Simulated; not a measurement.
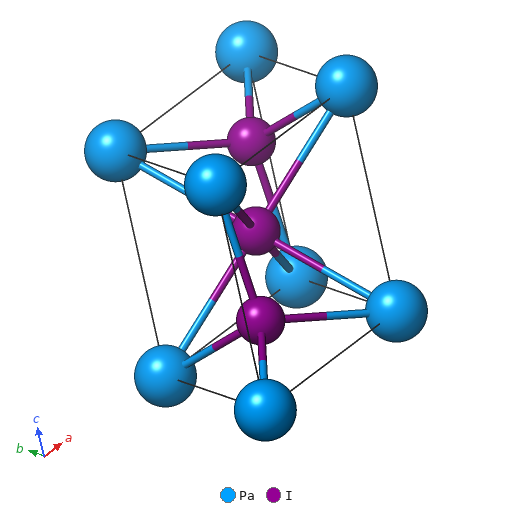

System: PaI₃, space group Fm-3m (No. 225) (cell built by us, not taken from a database). The picture shows the cell.

Starting cell:
```xyz
4
Lattice="0.0000 4.0502 4.0502 4.0502 0.0000 4.0502 4.0502 4.0502 0.0000" Properties=species:S:1:pos:R:3 pbc="T T T"
Pa    0.0000    0.0000    0.0000
I     4.0502    4.0502    4.0502
I     2.0251    2.0251    2.0251
I     6.0753    6.0753    6.0753
```

One of the inputs:
```
crystal:
  lattice:
    - [0.0, 4.0502128621, 4.0502128621]
    - [4.0502128621, 0.0, 4.0502128621]
    - [4.0502128621, 4.0502128621, 0.0]
  atoms:
    - { symbol: Pa, position: [0.0, 0.0, 0.0] }
    - { symbol: I, position: [0.5, 0.5, 0.5] }
    - { symbol: I, position: [0.25, 0.25, 0.25] }
    - { symbol: I, position: [0.75, 0.75, 0.75] }
basis:
  ecutwfc: 420
  ecutrho_ratio: 4
kpoints:
  mp_grid: { grid: [8, 8, 8] }
hamiltonian:
  xc: pbe
scf:
  occupations: { method: gaussian, width: 0.05 }
output:
  forces: true
  stress: true
  eigenvalues: true
```

Computed with an electronic-structure code: plane-wave density functional theory, PAW datasets, Gaussian smearing 0.05 eV: magnetic starts at the geometry given; energies counted from the first row's state on a like mesh; signs (u up, d down) over the magnetic atoms in order. Level: PBE, collinear spin, no spin-orbit coupling.

- PAW set: soft_2
- wave cutoff: 420 eV
- k mesh of first row: 8×8×8

Predict the energy relative to the first start of each magnetic start. The cases: ferromagnetic (signs u); no spin polarisation.

Among these starts the lowest is ferromagnetic (signs u); no spin polarisation is 126 meV/atom higher.

```csv
magnetic start,energy relative to the first start (meV/atom),largest moment (μB),pressure (GPa)
ferromagnetic (signs u),0,1.848,0.00
no spin polarisation,126,0.000,-1.79
```

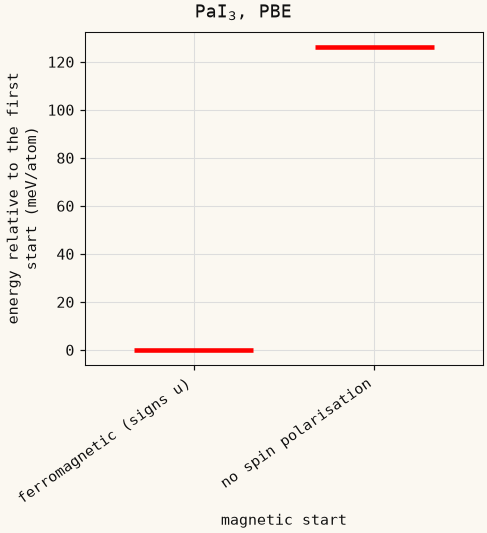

Timing: of two of the runs behind this (PBE single point; inputs of 4 atoms), the shorter needed 7.2 s of wall time and the longer 2.8 min, on 2 threads (processor not recorded). The program was a development build.
